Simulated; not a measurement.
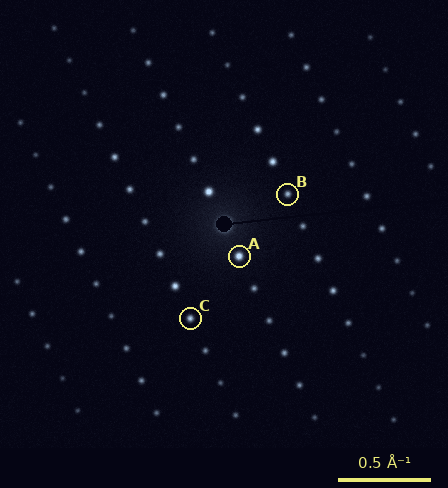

Kinematic zone-axis pattern, calculated for 120 keV electrons with B = 0.5 Å². The zone axis points towards the electron source and the pattern is seen from the source side.

Crystal: TaO₂, space group P-3m1 (No. 164), a = 3.008 Å, c = 5.161 Å (hexagonal axes). Structure: coordinates from a relaxation at fixed volume with DFT PBEsol, scalar-relativistic, plane waves, PAW; the starting structure was generated, so it need not be a known form of this composition.

Spot A is indexed 0 0 -1 and spot B 0 1 0.

Q: Index the other marked spot.

A: C = 2A − B = 0 -1 -2 (d = 1.833 Å).

Q: Find the zone axis.

A: The cross product of A and B is parallel to [100]; every spot obeys hu + kv + lw = 0.

Q: What are the spacings of A and B and the angle between them?

A: d(A) = 5.161 Å, d(B) = 2.605 Å, and the angle is 90.0°.

Timing: the PBEsol fixed-volume relaxation behind this (3 atoms in its input) took 15 s (wall time) on 4 threads (processor not recorded). The program was a development build.
